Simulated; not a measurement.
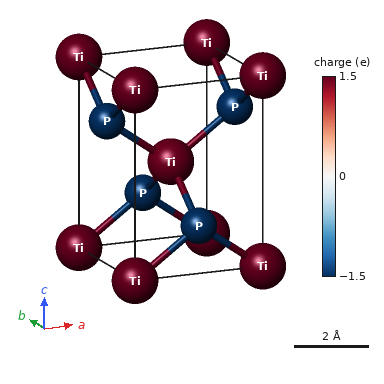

Drawn in the ball-and-stick manner and seen slightly off an axis. The edges of the simulation cell are marked. The atoms of this TiP cell are coloured by their Bader charge.

Electronic-structure method: unnamed code, DFT, PAW plane waves, PBE+U. Parameters: wavefunction cutoff 420 eV, k-points on a 5×5×4 grid, Gaussian smearing of 0.021 eV, U_eff = 4.13 eV on Ti d, collinear spins. The state is ferromagnetic. The pressure of the cell is 20 GPa.

> Which way does the charge move?

Most positive: Ti; most negative: P. Charges: about Ti +1.5 e; P -1.5 e.

Note that this is a generated cell, made by putting these elements into a known structure type (the compound may or may not exist in this form), and that it hasn't been relaxed. It was run through an electronic-structure code as a DFT input.

At this level of theory the cell isn't at rest (compressed, at 20 GPa), so its distances can differ from those at equilibrium, the more so the softer the solid, and its magnetic state may change on relaxation.

Time and hardware: the run behind this (4 atoms in its input) took 3.1 min of wall time on one thread (processor not recorded). The program was a development build.
